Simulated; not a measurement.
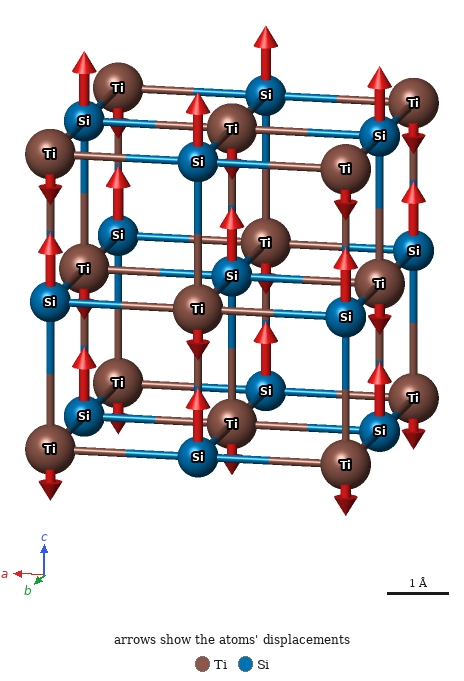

One vibrational mode of a crystal of TiSi (a generated structure) at a fixed volume at the zone centre. Displacements are drawn as red arrows; their common scale and sign are arbitrary. Style: ball-and-stick. Shown: the conventional cell (4 times the calculation's cell), from a free direction. Lengths and directions refer to the drawn axes.

Method: DFT LDA, scalar-relativistic, plane waves, PAW. Settings: plane-wave cutoff 420 eV; k-point mesh 10 × 10 × 10; occupations fermi dirac; smearing width 0.15 eV; no spin polarisation.

The frequencies depend somewhat on the k-mesh and the smearing.

> Give the symmetry, activity and frequency of this mode.

This is the T₁u mode (triply degenerate; one member of the set is drawn) at 419 cm⁻¹, the only optical level, infrared-active by symmetry. The Si sublattice moves against the Ti sublattice, along c; it stretches the shortest Si–Ti bonds (2.49 Å); the kinetic energy is shared as Si 63 %, Ti 37 %. The crystal is a metal, so free carriers screen the infrared response.

The LDA phonon run behind this took 10 s of wall time on 4 threads of Intel Xeon at 2.5 GHz (Skylake/Cascade Lake), with a peak memory of 0.47 GiB. Command: `dft run input.yaml --threads 4 --pin off --max-ram 12288MiB --backend cpu --events-out ev --progress --plain --runs-dir out`. The host was shared with other jobs. The program was a development build.
